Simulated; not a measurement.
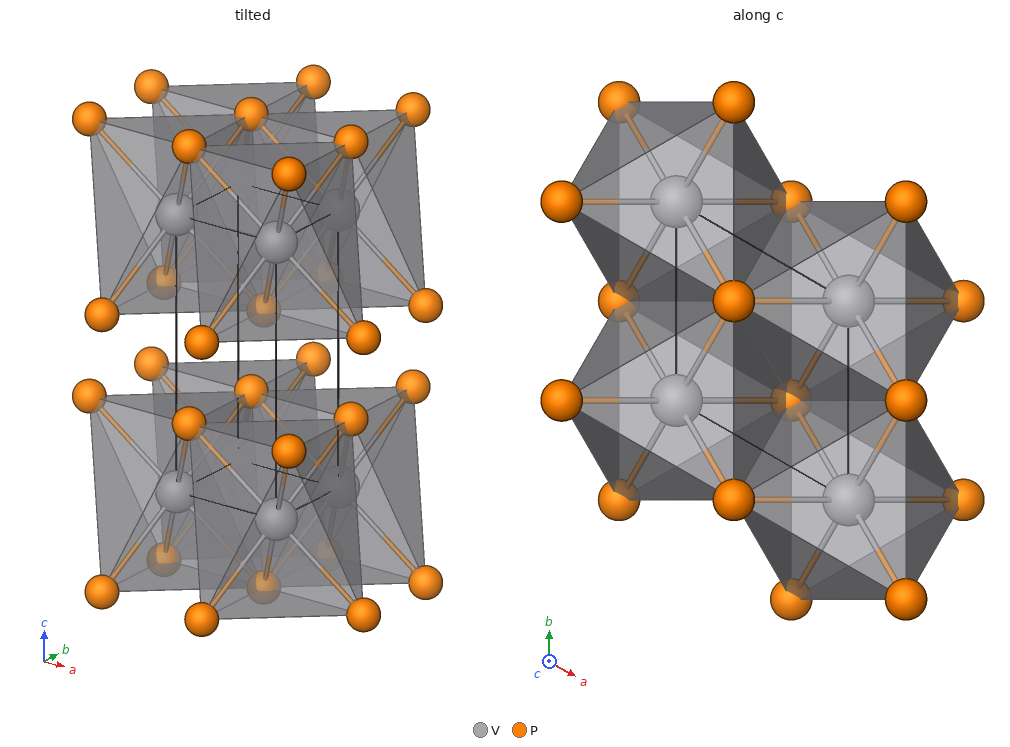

Structure drawing (polyhedral), viewed slightly off an axis and along the c axis. The parallelepiped is the conventional unit cell. Some neighbours outside the box are added.

VP$_{2}$, space group P-3m1 (No. 164), a = 3.002 Å, b = 3.002 Å, c = 5.215 Å, α = 90.00°, β = 90.00°, γ = 120.00°. The model was built from a structure type filled with these elements by a generator (whether the compound takes this form wasn't checked). Earlier steps of the study, as a rule a relaxation of our own, may have changed the cell and positions, so they can lie some per cent off the listed ones. It was run through an electronic-structure code as a DFT input.

This one geometry was computed with an electronic-structure code (DFT, plane waves, PAW) at five levels of theory: PBE with spin-orbit coupling, LDA, PBE, r2SCAN and PBEsol.

Q: Which level gives the highest pressure at this volume, and what does that say about its equilibrium volume?

A: Highest: PBE with spin-orbit coupling (0.0 GPa) and PBE (0.0 GPa), which points to the largest equilibrium volume. Lowest, with the smallest volume: LDA (-8.3 GPa). Levels within 0.5 GPa of each other can't be told apart.

Q: How does the band gap change with the level of theory?

A: All levels give a metal.

Q: Collect the results in a table.

A:
| level | cutoff (eV) | k-mesh of the run's cell | gap (eV) | pressure (GPa) | absolute moment (μB/atom) |
| --- | --- | --- | --- | --- | --- |
| PBE with spin-orbit coupling | 420 | 12×12×8 | metal | 0.0 | 0.00 |
| LDA | 420 | 12×12×8 | metal | -8.3 | 0.00 |
| PBE | 420 | 12×12×8 | metal | 0.0 | 0.00 |
| r2SCAN | 500 | 12×12×8 | metal | -1.0 | 0.00 |
| PBEsol | 420 | 12×12×8 | metal | -5.4 | 0.00 |

Gaps are taken on the k-mesh or band path of each run.

Time and hardware: 5 timed runs behind this (inputs of 3 atoms) took 6.1 to 60 s of wall time each (median 25 s), on 2 threads of Arm Neoverse V1. For example: PBEsol single point, 6.1 s; LDA single point, 6.3 s; r2SCAN single point, 25 s; PBE single point with spin-orbit coupling, 60 s. Launch command: `dft run input.yaml --threads 2 --pin off --max-ram 2662MiB --backend cpu --events-out ev --progress --plain --runs-dir out`. This isn't a like-for-like benchmark. The hosts were shared with other jobs. The program was a development build.
